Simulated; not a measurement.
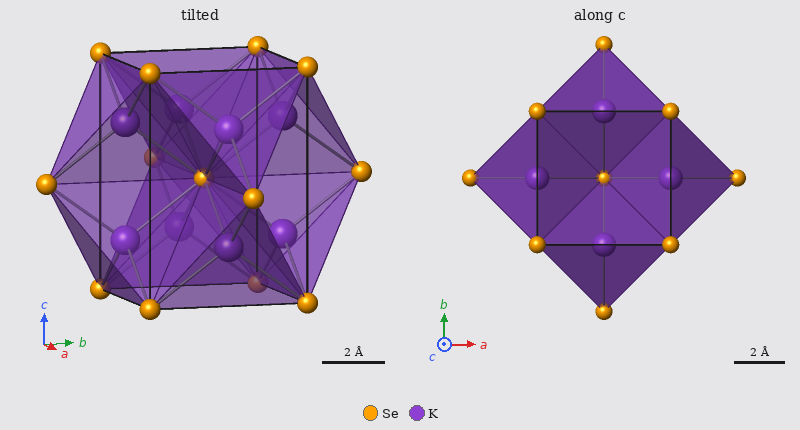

Drawn in the polyhedral manner and seen slightly off an axis and along the c axis. Thin lines show the conventional unit cell, with boundary atoms drawn in all their periodic places. A few atoms beyond the faces are included.

K₂Se, space group I4/mmm (No. 139), a = 5.373 Å, b = 5.373 Å, c = 7.747 Å, α = 90.00°, β = 90.00°, γ = 90.00°. The model was built from a structure type filled with these elements by a generator (whether the compound takes this form wasn't checked). The cell was then strained or its atoms displaced on purpose. A calculation with the program used it as input.

This one geometry was computed with an electronic-structure code (DFT, plane waves, PAW) at three levels of theory: HSE06, PBE and r2SCAN. It was relaxed with r2SCAN and then strained.

> How does the band gap change with the level of theory?

PBE: a gap of 2.16 eV, indirect; r2SCAN: a gap of 2.55 eV, indirect; HSE06: a gap of 3.02 eV, indirect.

> Collect the results in a table.

| level | cutoff (eV) | k-mesh of the run's cell | gap (eV) | pressure (GPa) |
| --- | --- | --- | --- | --- |
| HSE06 | 420 | 4×4×4 | 3.02 | 0.4 |
| PBE | 420 | 6×6×6 | 2.16 | 0.7 |
| r2SCAN | 500 | 6×6×6 | 2.55 | 0.2 |

Gaps are taken on the k-mesh or band path of each run.

Wall time of the runs with 3 atoms in the input: PBE single point, 1.6 s; r2SCAN single point, 3.6 s; HSE06 single point, 34 s. They ran on 4 threads (processor not recorded). Each time covers all that its run computed. The program was a development build.
